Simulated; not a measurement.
Input

```
crystal:
  lattice:
    - [0.0, 2.813554, 2.88558]
    - [2.813554, 0.0, 2.88558]
    - [2.813554, 2.813554, 0.0]
  atoms:
    - { symbol: Ge, position: [0.0, 0.0, 0.0] }
    - { symbol: Ge, position: [0.25, 0.25, 0.25] }
scf:
  occupations: { method: gaussian, width: 0.01 }
  n_extra_bands: 8
output:
  eigenvalues: true
  eigenstates:
    kpoints: [[0, 0, 0], [0.5, 0.5, 0.5], [0.5, 0, 0]]
    e_range: [-1.2, 1.6]
  write_density: true
  write_potential: true
  elf: true
  volumetric_format: npy
hamiltonian:
  xc: r2scan
  pseudopotentials: { kind: paw_fr }
kpoints:
  mp_grid: { grid: [10, 10, 10] }
magnetization:
  noncollinear: true
  spin_orbit: true
```

Command:

```sh
dft run input.yaml --threads 8 --pin off --max-ram 16384MiB --backend cpu --events-out ev --progress --plain --runs-dir out
```

Below, planes, directions and counts refer to the conventional cell (a = 3.98 Å, b = 3.98 Å, c = 5.77 Å, α = 90.00°, β = 90.00°, γ = 90.00°).

Space group I4₁/amd; a generated structure, not necessarily the stable one.

Method: DFT r2SCAN, spin-orbit coupling, plane waves, PAW.

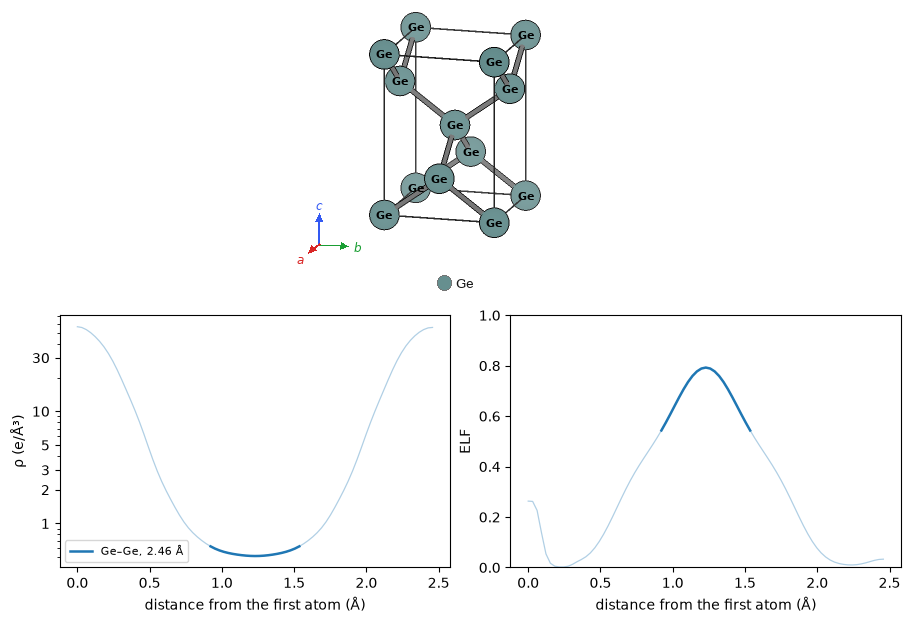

Ge. Valence pseudo-density and electron localisation function along straight lines between neighbouring atoms. Thin, pale parts lie inside the atomic spheres. The structure is drawn too.

Core electrons are frozen (PAW), and the valence fields are smoothed inside the atomic spheres.

What can be read from the curves?

Ge–Ge (2.46 Å): ρ is about 0.51 e/Å³ halfway; the ELF peaks at about 0.80 between the atoms, as expected for a covalent bond.

Timing: the r2SCAN single point with spin-orbit coupling behind this (2 atoms in its input) needed 9 s on 8 threads of Arm Neoverse V1, with a peak memory of 0.92 GiB. The host was shared with other jobs. The program was a development build.
